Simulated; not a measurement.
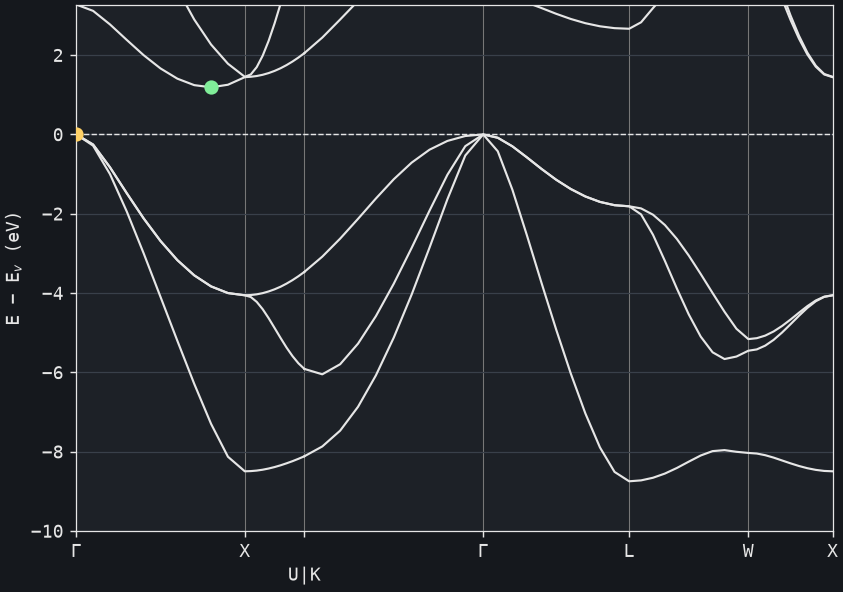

Write a caption that states what the plot shows.

Band structure of zincblende BAs, space group F-43m, 2 atoms in the primitive cell, relaxed with r2SCAN (cubic a = 4.784 Å). Method: PBE, built-in PAW set, no spin polarisation, no spin-orbit coupling, 10×10×10 k mesh, 420 eV cutoff, Fermi-Dirac smearing of 0.02 eV. Energies are counted from the top of the valence band.

A semiconductor. The gap along this path is 1.19 eV and indirect, from the valence-band top at Γ to the conduction-band bottom between Γ and X; the smallest direct gap is 3.28 eV, at Γ. Three bands meet at the valence-band top at Γ: it is triply degenerate (spin aside). The direct gaps are 4.48 eV at L and 5.50 eV at X.

Spin-orbit coupling is left out, which matters for As. LDA, GGA and most meta-GGA functionals understate gaps.

Time and hardware: the PBE band structure behind this (2 atoms in its input) needed 0.91 s on 4 threads of Arm Neoverse V1, with a peak memory of 0.3 GiB. The host was shared, and the program was a development build.
